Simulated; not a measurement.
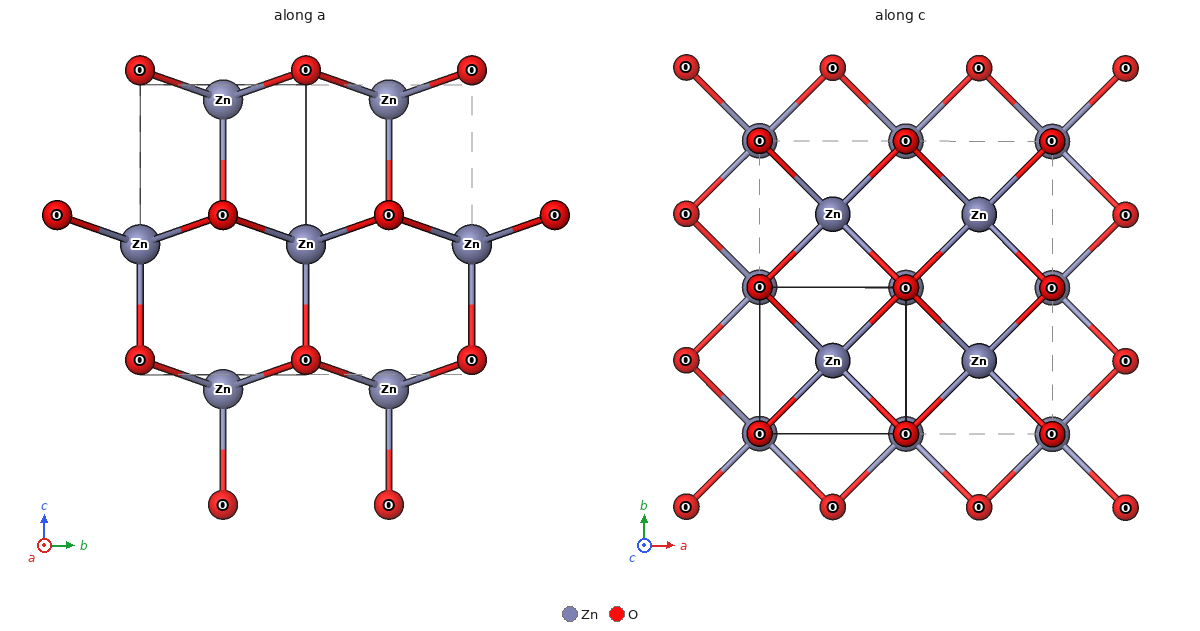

The image is a ball-and-stick drawing of a crystal, viewed along the a axis and along the c axis. The structure is repeated 2×2×1 times; solid lines mark one drawn cell (a repeat of the simulation cell). Some neighbours outside the box are added.

ZnO, a = 2.91 Å, b = 2.91 Å, c = 5.08 Å, α = 90.00°, β = 90.00°, γ = 90.13°.

Level of theory and settings: unnamed code, DFT r2SCAN, scalar-relativistic, plane waves, PAW, an energy cutoff of 500 eV, k-points about 0.18 Å⁻¹ apart, Gaussian smearing of 0.02 eV, no spin polarisation.

### Is it conducting or gapped at this level?

A semiconductor at this level, with a gap of 1.00 eV, indirect; the smallest direct gap is 1.50 eV.

The starting point was a structure type filled with these elements by a generator (whether the compound takes this form wasn't checked). Earlier steps of the study may have refined or changed the cell and positions. The program was used for an electronic-structure calculation on it.

Time and hardware: the run behind this (2 atoms in its input, 2 SCF iterations) took 23 s of wall time on one thread of Arm Neoverse V2, with a peak memory of 0.48 GiB. The host was shared with other jobs. The program was a development build.
